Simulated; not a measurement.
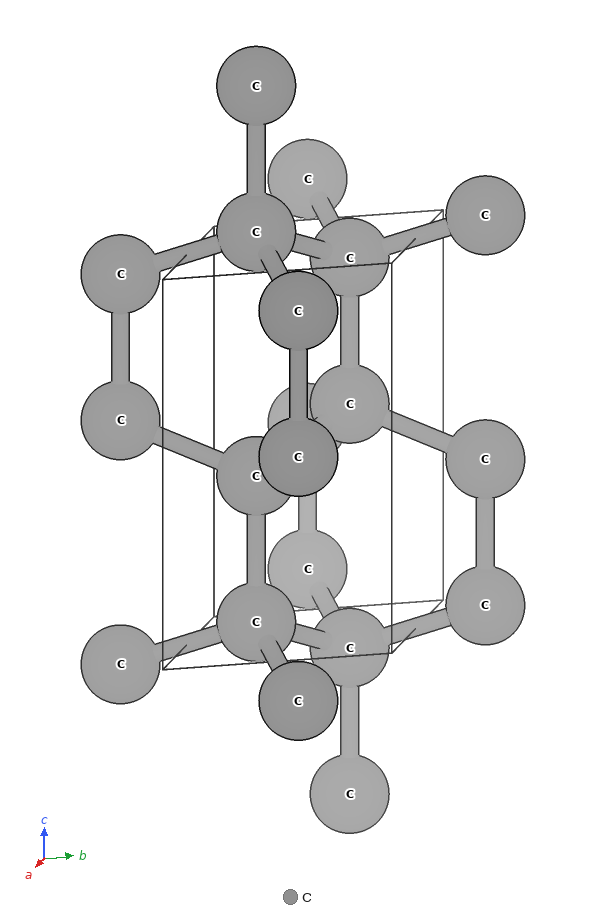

Shown here is a ball-and-stick view of the crystal, taken slightly off an axis. The edges of the unit cell are marked. Outside the box, the atoms bonded to those within are drawn.

C, a = 2.516 Å, b = 2.506 Å, c = 4.169 Å, α = 90.00°, β = 90.00°, γ = 120.12°. Strictly the space group is Cmcm (No. 63, within 0.01 Å). It is a distorted form of a primitive hexagonal structure, space group P6_3/mmc (No. 194) within 0.25 Å: hexagonal diamond (lonsdaleite type). Starting structure: a structure type filled with this element by a generator (whether the element takes this form wasn't checked). The cell was then strained or its atoms displaced on purpose. A calculation with the program used it as input.

This one geometry was computed with an electronic-structure code (DFT, plane waves, PAW) at three levels of theory: HSE06, r2SCAN and PBE. It was relaxed with r2SCAN and then strained.

Which level gives the highest pressure at this volume, and what does that say about its equilibrium volume?

Highest: PBE (2.0 GPa), which points to the largest equilibrium volume. Lowest, with the smallest volume: HSE06 (-7.9 GPa). Levels within 0.5 GPa of each other can't be told apart.

How does the band gap change with the level of theory?

PBE: a gap of 3.33 eV, indirect; r2SCAN: a gap of 3.60 eV, indirect; HSE06: a gap of 4.38 eV, indirect.

Collect the results in a table.

| level | cutoff (eV) | k-mesh of the run's cell | gap (eV) | pressure (GPa) |
| --- | --- | --- | --- | --- |
| HSE06 | 420 | 9×9×4 | 4.38 | -7.9 |
| r2SCAN | 500 | 12×12×6 | 3.60 | -2.2 |
| PBE | 420 | 12×12×6 | 3.33 | 2.0 |

Gaps are taken on the k-mesh, the band path or extra points of each run.

Wall-clock times with 4 atoms in the input: PBE single point, 2 s; r2SCAN single point, 4.6 s; HSE06 single point, 39 s. They ran on 2 threads of Arm Neoverse V1. Launch command: `dft run input.yaml --threads 2 --pin off --max-ram 2211MiB --backend cpu --events-out ev --progress --plain --runs-dir out`. This isn't a like-for-like benchmark. The hosts were shared, so the times are rough. The program was a development build.
